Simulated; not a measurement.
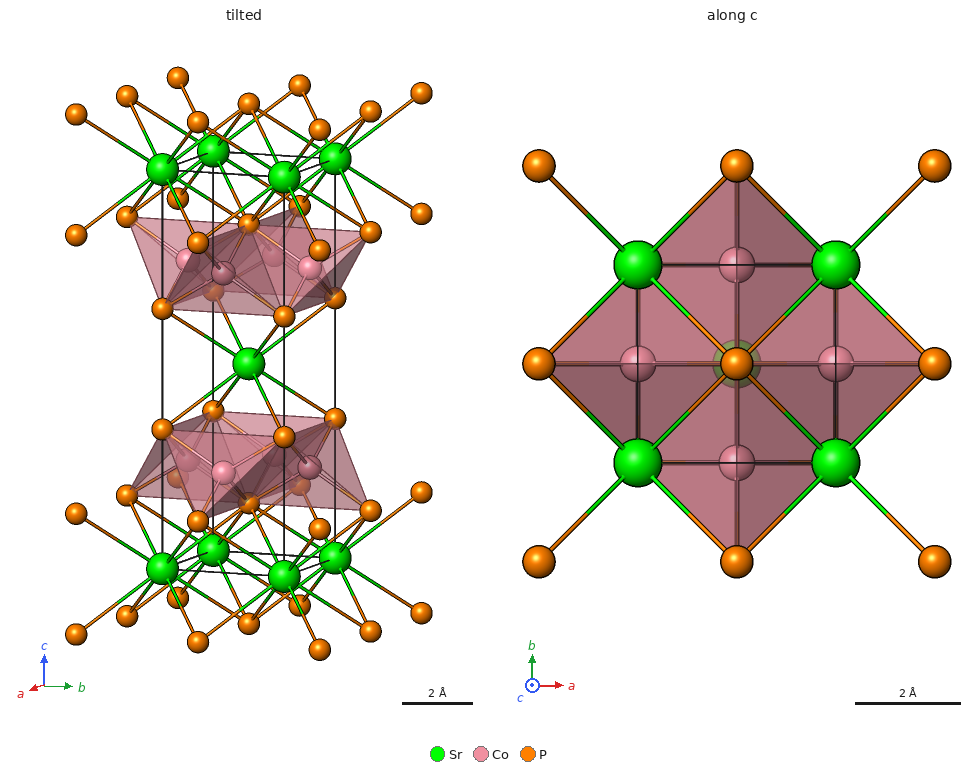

We look at a polyhedral model of the crystal slightly off an axis and along the c axis. Lines trace the edges of the conventional unit cell. A few atoms beyond the faces are included.

SrCo₂P₂, ThCr₂Si₂ type, space group I4/mmm (No. 139), a = 3.787 Å, b = 3.787 Å, c = 11.588 Å, α = 90.00°, β = 90.00°, γ = 90.00°. Starting structure: a structure type known for this compound. Earlier steps of the study, as a rule a relaxation of our own, may have changed the cell and positions, so they can lie some per cent off the listed ones. It went into a calculation with the program.

This one geometry was computed with an electronic-structure code (DFT, plane waves, PAW) at four levels of theory: r2SCAN, PBE with spin-orbit coupling, PBEsol and LDA.

Which level gives the highest pressure at this volume, and what does that say about its equilibrium volume?

Answer. Highest: PBE with spin-orbit coupling (0.0 GPa), which points to the largest equilibrium volume. Lowest, with the smallest volume: LDA (-8.3 GPa). Levels within 0.5 GPa of each other can't be told apart.

How does the band gap change with the level of theory?

Answer. All levels give a metal.

Collect the results in a table.

Answer.
| level | cutoff (eV) | k-mesh of the run's cell | gap (eV) | pressure (GPa) | absolute moment (μB/atom) |
| --- | --- | --- | --- | --- | --- |
| r2SCAN | 500 | 10×10×10 | metal | -2.1 | 0.25 |
| PBE with spin-orbit coupling | 420 | 10×10×10 | metal | 0.0 | 0.18 |
| PBEsol | 420 | 10×10×10 | metal | -4.8 | 0.17 |
| LDA | 420 | 10×10×10 | metal | -8.3 | 0.15 |

Gaps are taken on the k-mesh, the band path or extra points of each run.

Wall time of the runs with 5 atoms in the input: LDA single point, 3.1 s; PBEsol single point, 3.9 s; r2SCAN single point, 19 s; PBE single point with spin-orbit coupling, 29 s. They ran on 4 threads of AMD EPYC 9R45 (Zen 5). Launch command: `dft run input.yaml --threads 4 --pin off --max-ram 7168MiB --backend cpu --events-out ev --progress --plain --runs-dir out`. Each time covers all that its run computed. The hosts were shared with other jobs. The program was a development build.
